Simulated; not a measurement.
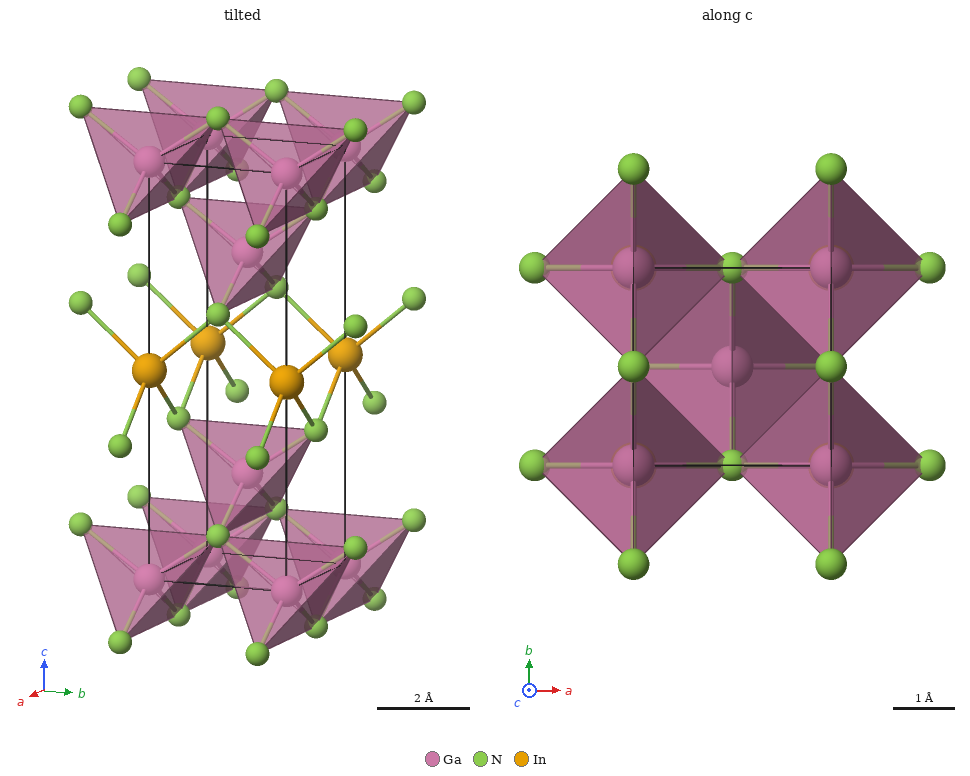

The image is a polyhedral drawing of a crystal, viewed slightly off an axis and along the c axis. Atoms at the boundary of the conventional unit cell (the box) are drawn once for each face, edge or corner they touch. Some neighbours outside the box are added.

InGa₃N₄, space group P-4m2 (No. 115), a = 3.258 Å, b = 3.258 Å, c = 9.301 Å, α = 90.00°, β = 90.00°, γ = 90.00°. Source of the structure: a structure type filled with these elements by a generator (whether the compound takes this form wasn't checked). Earlier steps of the study, as a rule a relaxation of our own, may have changed the cell and positions, so they can lie some per cent off the listed ones. The program was used for an electronic-structure calculation on it.

This one geometry was computed with an electronic-structure code (DFT, plane waves, PAW) at five levels of theory: r2SCAN, HSE06, PBE, PBE0 and PBE with spin-orbit coupling. It was relaxed beforehand with r2SCAN.

### Which level gives the highest pressure at this volume, and what does that say about its equilibrium volume?

Highest: PBE (5.5 GPa) and PBE with spin-orbit coupling (5.5 GPa), which points to the largest equilibrium volume. Lowest, with the smallest volume: HSE06 (-0.5 GPa) and PBE0 (-0.7 GPa). Levels within 0.5 GPa of each other can't be told apart.

### How does the band gap change with the level of theory?

PBE with spin-orbit coupling: a gap of 0.89 eV, direct; PBE: a gap of 0.89 eV, direct; r2SCAN: a gap of 1.24 eV, direct; HSE06: a gap of 2.03 eV, direct; PBE0: a gap of 2.72 eV, direct.

### Collect the results in a table.

| level | cutoff (eV) | k-mesh of the run's cell | gap (eV) | pressure (GPa) |
| --- | --- | --- | --- | --- |
| r2SCAN | 500 | 8×8×4 | 1.24 | 0.0 |
| HSE06 | 420 | 4×4×2 | 2.03 | -0.5 |
| PBE | 420 | 8×8×4 | 0.89 | 5.5 |
| PBE0 | 420 | 4×4×2 | 2.72 | -0.7 |
| PBE with spin-orbit coupling | 420 | 8×8×4 | 0.89 | 5.5 |

Gaps are taken on the k-mesh, the band path or extra points of each run.

Run times: 5 timed runs behind this (inputs of 8 atoms) needed 10 to 54 s of wall time each (median 44 s), on 4 threads of Arm Neoverse V1. For example: PBE band structure, 10 s; r2SCAN single point, 13 s; PBE0 single point, 54 s; HSE06 single point, 54 s. Launch command: `dft run input.yaml --threads 4 --pin off --max-ram 6451MiB --backend cpu --events-out ev --progress --plain --runs-dir out`. The times give a sense of scale, and aren't a controlled comparison. The hosts were shared, and the program was a development build.
